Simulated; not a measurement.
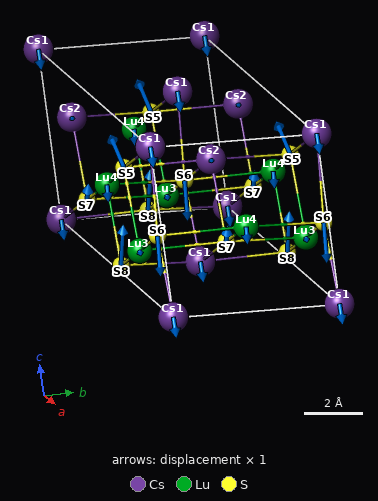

A relaxation of a crystal of CsLuS₂ (built on the LiScO2-141 type type). The starting structure is drawn; blue arrows show the displacements (the part carried along by the change of the cell is left out), at their true length.

The picture is a ball-and-stick view of the larger cell on standard axes (2 times the calculation's cell), seen slightly off an axis.

Case: shaken.

Level of theory: DFT, PBEsol, plane waves, PAW. (plane-wave cutoff 420 eV; k-point mesh 4 × 4 × 4; occupations fermi dirac; smearing width 0.05 eV; no spin polarisation; cell and atoms relaxed; force threshold 0.01 eV/Å; at most 120 steps)

### Atoms of which element are displaced furthest, and by how much?

Sulfur: up to 1.88 Å, against 0.80 Å for caesium.

### What happened in the run?

S5 moves most relative to the cell: 1.88 Å along [−1 0 1]. By element the largest moves are S 1.88 Å, Cs 0.80 Å, Lu 0.68 Å. The drawn cell changes as follows: a 13.550 → 16.314 Å (+20.4 %), b 6.088 → 4.739 Å (−22.2 %), c 6.116 → 7.618 Å (+24.5 %), α 89.9° → 90.0°, β 116.9° → 127.4°, γ 90.3° → 90.0°; the volume changes by +4.0 %. Among the contacts that change: Lu3–S5 3.163 → 6.010 Å, Lu4–S8 3.147 → 5.916 Å, Cs1–S5 3.573 → 5.739 Å, Cs1–S5 (another image) 4.967 → 3.438 Å. New near contacts form, among them: Cs1–S5 (another periodic image) (4.94 → 3.44 Å), Cs1–S5 (another periodic image) (4.97 → 3.44 Å), Cs1–S7 (5.04 → 3.86 Å), Cs1–S7 (5.05 → 3.86 Å). Near contacts open, among them: Cs1–S5 (3.57 → 5.74 Å), Cs2–S8 (3.58 → 4.90 Å), Lu3–S5 (3.16 → 6.01 Å), Lu4–S8 (3.15 → 5.92 Å). Bond angles that change, for instance: S5–Lu4–S7 177.2° → 95.0°, Lu3–S8–Lu4 100.1° → 180.0°, Lu3–S5–Lu4 102.5° → 180.0°. The space group (tolerance 0.01 Å) goes from P1 (No. 1) to C2/m (No. 12). After 29 accepted moves (34 points after the start) the energy has fallen by 2.623 eV per cell of the calculation. Largest force component: 0.74 eV/Å at the start, 0.00099 eV/Å at the end. Pressure: 0.96 GPa at the start and 0.00 GPa at the end. The line search rejected the trial steps at points 16, 20, 28 of the run, counted from 0. At 2 points the geometry stayed and the basis and grid were re-selected for the new cell (energy shift of 64.8 meV per cell of the calculation at most each time).

Timing: the PBEsol relaxation behind this (8 atoms in its input) took 8 min of wall time on 4 threads of Intel Xeon Platinum 8375C (Ice Lake), with a peak memory of 0.94 GiB. The command was `dft run input.yaml --threads 4 --pin off --max-ram 4608MiB --backend cpu --events-out ev --progress --plain --runs-dir out`. The host was shared with other jobs. The program was a development build.
